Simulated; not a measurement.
Ti (P6/mmm, No. 191): the input geometry of a calculation; the starting structure was generated, so it need not be a known form of this composition.

```cif
data_structure
_symmetry_space_group_name_H-M 'P 1'
_symmetry_Int_Tables_number 1
_cell_length_a 4.6153
_cell_length_b 4.6153
_cell_length_c 2.8564
_cell_angle_alpha 90.000
_cell_angle_beta 90.000
_cell_angle_gamma 120.000
_cell_volume 52.69
loop_
_atom_site_label
_atom_site_type_symbol
_atom_site_fract_x
_atom_site_fract_y
_atom_site_fract_z
_atom_site_occupancy
Ti1 Ti 0.00000 0.00000 0.00000 1
Ti2 Ti 0.33333 0.66667 0.50000 1
Ti3 Ti 0.66667 0.33333 0.50000 1
```

Question: What will a HAADF-like image along [101] show? Simulation: incoherent imaging, intensity Z^1.7 per atom, probe width 0.94 Å, thin sample. The speckle of an amorphous layer was added.

Answer: The columns repeat on a centred rectangular net of 2.43 × 7.99 Å (plane group c2mm). All columns are alike (Ti). The shortest distance between visible columns is 1.33 Å in projection. Along the beam the structure repeats every 5.43 Å (by the cell; the image doesn't show it).

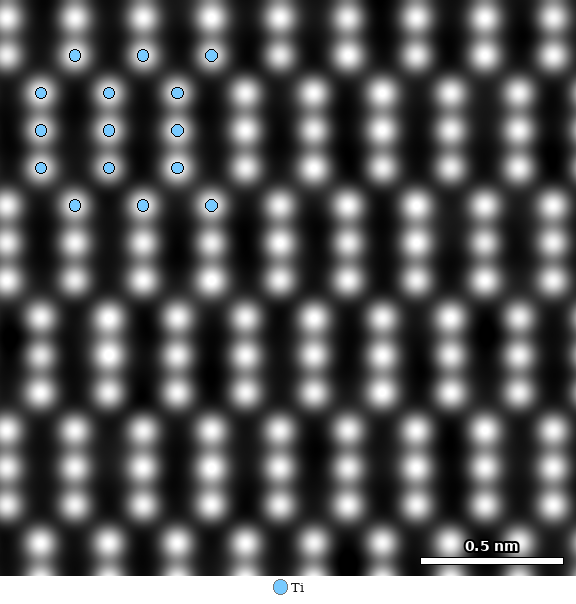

The simulated image, with the columns of the model marked in one corner.

The run behind this (3 atoms in its input) took 3.2 s on 2 threads (processor not recorded). The program was a development build.
